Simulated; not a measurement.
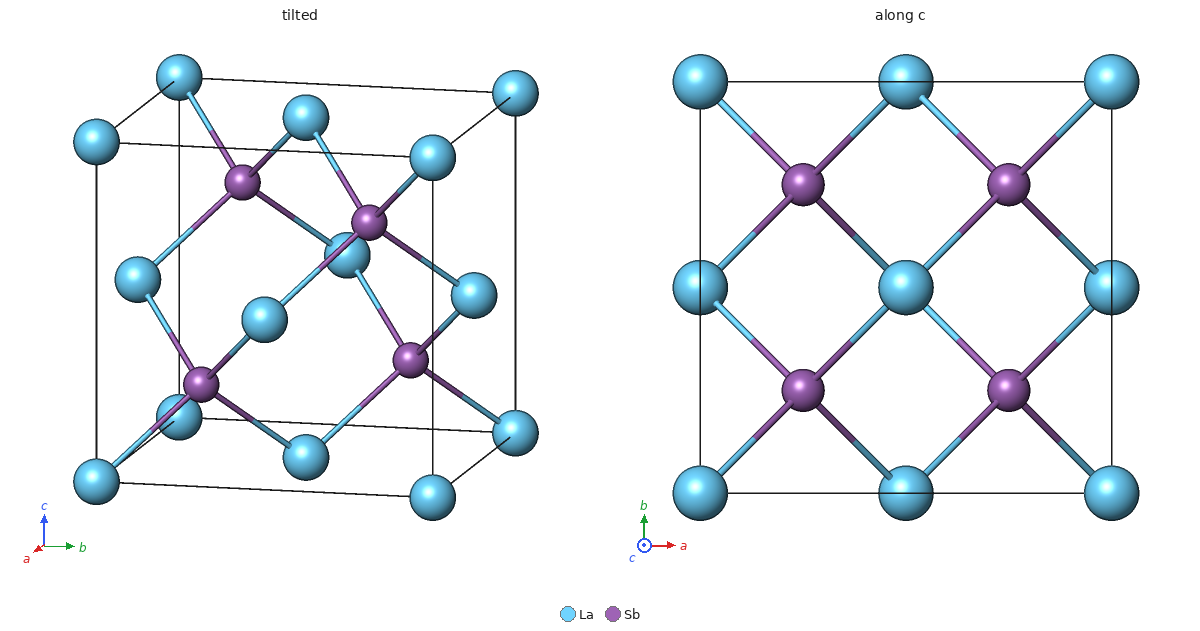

The figure gives a ball-and-stick picture of the atoms, viewed slightly off an axis and along the c axis. The parallelepiped is the conventional unit cell. Cell: a = 7.28 Å, b = 7.28 Å, c = 7.28 Å, α = 90.00°, β = 90.00°, γ = 90.00°.

The model was built from a structure type filled with these elements by a generator (whether the compound takes this form wasn't checked). Earlier steps of the study may have refined or changed the cell and positions. It was the input of a calculation with the program.

### Describe the crystal.

Formula: LaSb. It belongs to space group F-43m (No. 216) and has a face-centred cubic lattice. This arrangement goes by the name zinc blende (sphalerite type). Counting shared atoms by their share gives 4 La, 4 Sb, or 8 atoms. Each La atom is coordinated by four Sb in a tetrahedral arrangement at about 3.2 Å. Each Sb has four La in a tetrahedral arrangement at about 3.2 Å. The bonds build a three-dimensional framework.

Computational set-up: DFT r2SCAN, scalar-relativistic, plane waves, PAW, 500 eV cutoff, k-points about 0.25 Å⁻¹ apart, Gaussian smearing of 0.05 eV, no spin polarisation.

### What is the electronic character?

A semiconductor at this level, with a gap of 1.54 eV, direct.

### State the Bader charges by element.

La +1.62 e; Sb -1.62 e.

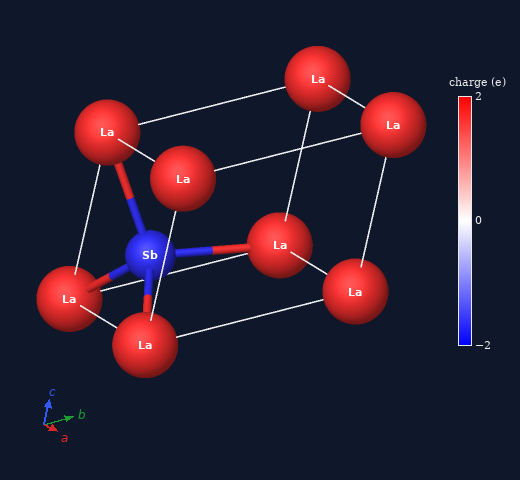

The atoms coloured by those charges. The run's cell of 2 atoms is drawn, so axes and origin can differ from the first picture.

### Is the structure in equilibrium?

Yes. All forces vanish to within 0.01 eV/Å. The pressure is 0.0 GPa, close to zero.

Cost: a run of the r2SCAN single point behind this (2 atoms in its input) took 8.7 s (wall time) on 2 threads (processor not recorded). The program was a development build.
